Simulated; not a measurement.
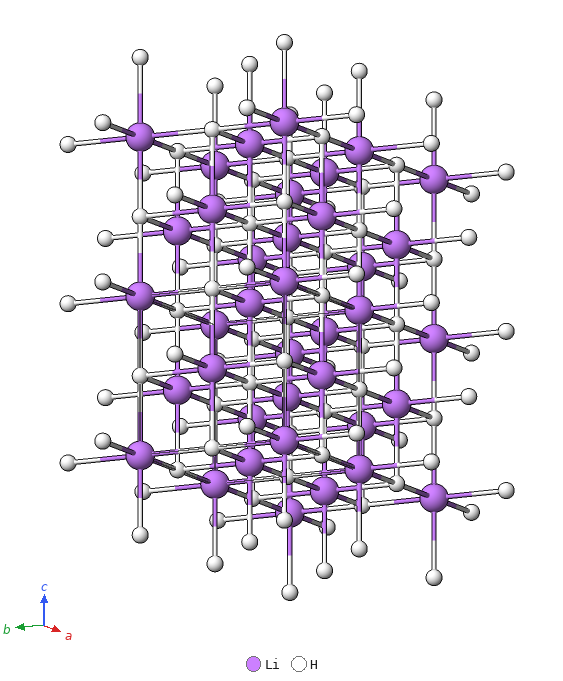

Structure drawing (ball-and-stick), viewed from a general direction. The picture spans 2×1×2 cells, one conventional unit cell being drawn with solid lines. Some atoms of the next cells are drawn as well.

LiH, space group Fm-3m (No. 225), a = 4.01 Å, b = 4.01 Å, c = 4.01 Å, α = 90.00°, β = 90.00°, γ = 90.00°.

Theory: G0W0 on PBE, plane waves, PAW. Numerical settings: plane waves up to 420 eV, k-points about 0.27 Å⁻¹ apart, no spin polarisation.

Question: Is it conducting or gapped at this level?

Answer: A semiconductor with a GW gap of 4.69 eV on the k-mesh; by the Kohn–Sham levels that the GW step starts from, with a gap of 2.98 eV, direct.

The structure was taken from a structure type filled with these elements by a generator (whether the compound takes this form wasn't checked). Earlier steps of the study may have refined or changed the cell and positions. A calculation with the program used it as input.

Timing: the run behind this (2 atoms in its input) took 3.2 min (wall time) on one NVIDIA H100 GPU, with 2 threads of AMD EPYC 7R13 (Zen 3). The host was shared, so the time is rough. The program was a development build.
